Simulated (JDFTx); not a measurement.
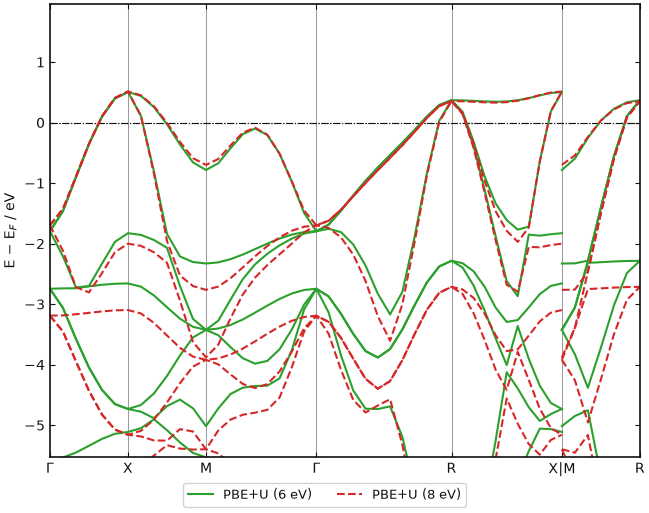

Band structures of CsCl-type CuO, space group Pm-3m, 2 atoms in the cell (cubic a = 2.553 Å), by two methods on the same cell. Each is counted from its own Fermi level.

Question: How do the methods compare?

Answer: Both give a metal. Levels within 1 eV of the Fermi level differ by 0.02 eV on average and by 0.08 eV at most (at M). Filled levels 1 to 5 eV under it lie 0.33 eV deeper on average in PBE+U (8 eV) than in PBE+U (6 eV).

Settings. PBE+U (6 eV): Cu d U = 6 eV, PseudoDojo-SR-PBE-0.5-standard with smoothed tails, no spin polarisation, no spin-orbit coupling, 10×10×10 k mesh, 1252 eV cutoff, Fermi-Dirac smearing of 0.05 eV (JDFTx 1.7.0 (patched build)). PBE+U (8 eV): Cu d U = 8 eV, PseudoDojo-SR-PBE-0.5-standard with smoothed tails, no spin polarisation, no spin-orbit coupling, 10×10×10 k mesh, 1252 eV cutoff, Fermi-Dirac smearing of 0.05 eV (JDFTx).

An odd number of electrons without spin polarisation forces a metal; a magnetic or distorted state may lie lower. The run has no spin polarisation, though such a crystal can be magnetic. The usual form of CuO is monoclinic. The cell was built from a pattern and not relaxed, so its bond lengths can be off.

Two timed runs behind this (PBE+U band structure; inputs of 2 atoms) needed 11 s of wall time each, on one thread of Arm Neoverse V1. Launch command: `jdftx -c 1 -i bands.in -o bands.out`. The hosts were shared with other jobs.
